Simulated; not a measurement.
```cif
data_structure
_symmetry_space_group_name_H-M 'P 1'
_symmetry_Int_Tables_number 1
_cell_length_a 6.0528
_cell_length_b 6.0528
_cell_length_c 4.0052
_cell_angle_alpha 90.000
_cell_angle_beta 90.000
_cell_angle_gamma 90.000
_cell_volume 146.73
loop_
_atom_site_label
_atom_site_type_symbol
_atom_site_fract_x
_atom_site_fract_y
_atom_site_fract_z
_atom_site_occupancy
Ti1 Ti 0.00000 0.00000 0.00000 1
Ti2 Ti 0.50000 0.50000 0.50000 1
Cl1 Cl 0.30376 0.30376 0.00000 1
Cl2 Cl 0.69624 0.69624 0.00000 1
Cl3 Cl 0.80376 0.19624 0.50000 1
Cl4 Cl 0.19624 0.80376 0.50000 1
```

Space group P4₂/mnm; started from the rutile prototype, which need not be the ambient phase; Hubbard U of 4 eV on Ti d only; spin-polarised.

Theory: DFT r2SCAN+U, scalar-relativistic, plane waves, PAW.

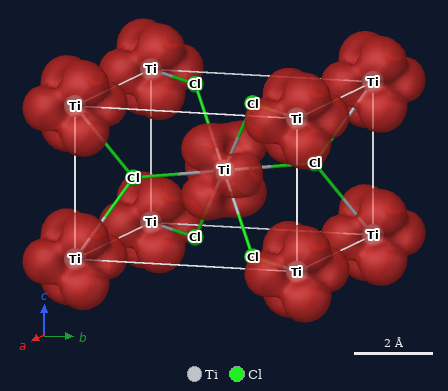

TiCl2. Isosurfaces of the magnetisation density (up minus down) at +0.05 (red) and −0.05 e/Å³ (blue), seen slightly off an axis. Sticks mark near contacts.

Core electrons are frozen (PAW), and the valence fields are smoothed inside the atomic spheres.

Where is the spin, and how is it ordered?

Answer. The spin density sits on Ti: +1.6 μB (×2) in one cell of 6 atoms: parallel moments (a ferromagnetic arrangement) in this solution. The cell of the calculation (6 atoms) carries 4.0 μB of net spin moment.

The r2SCAN+U cell relaxation behind this (6 atoms in its input) took 3.1 min (wall time) on one thread of Intel Xeon at 2.7 GHz, with a peak memory of 0.95 GiB. Command: `dft run input.yaml --threads 1 --pin off --max-ram 2560MiB --backend cpu --events-out ev --progress --plain --runs-dir out`. The host was shared, so the time is rough. The program was a development build.
